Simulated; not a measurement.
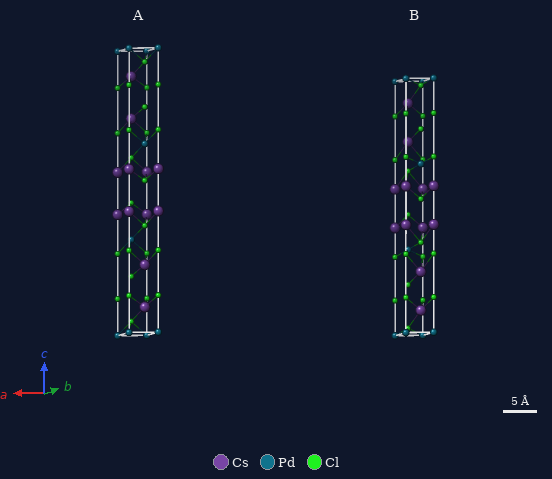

Two geometries of solid Cs$_{2}$PdCl$_{4}$ (built on the Bi2PbSe4-166 type type), drawn at one scale. One is the start of a relaxation, the other its converged end. The picture is a ball-and-stick view of the conventional cell (3 times the calculation's cell), seen from a free direction. Lengths and directions refer to the drawn axes.

Computed with an electronic-structure code, DFT, PBEsol, plane waves, PAW. Set-up: plane-wave cutoff 420 eV; k-point mesh 6 × 6 × 6; occupations fermi dirac; smearing width 0.03 eV; no spin polarisation; cell and atoms relaxed; force threshold 0.01 eV/Å; at most 120 steps.

Which one is relaxed?

Answer. Structure B is the relaxed one. Over 10 accepted moves (11 points after the start) the energy falls by 2.340 eV per cell of the calculation. Largest force component: 1.3 eV/Å at the start, 0.0018 eV/Å at the end. The pressure goes from −0.72 to 0.00 GPa. The SCF was repeated once at an unchanged geometry on a basis and grid sized afresh for the cell, which shifted the energy by 1.6 meV per cell of the calculation at most. The largest moves relative to the cell, 0.83 Å, are those of Cl atoms. By element the largest moves are Cl 0.83 Å, Cs 0.07 Å. Pd stays in place. Cell: a = b 4.548 → 4.324 Å (−4.9 %), c 44.142 → 39.465 Å (−10.6 %). Volume −19.2 %. Among the contacts that change: Cl–Pd 3.301 → 2.675 Å, Cl–Cs 3.347 → 3.617 Å, Cl–Cs 3.090 → 3.110 Å. Among the angles between lasting bonds that change: Cl–Cs–Cl 85.6° → 73.4°, Cs–Cl–Cs 85.6° → 73.4°, Cl–Cs–Cl 89.6° → 98.9°. The space group stays R-3m (No. 166). Cost: 57 s on 4 threads of Arm Neoverse V2, with other jobs on the host, peak memory 0.78 GiB.
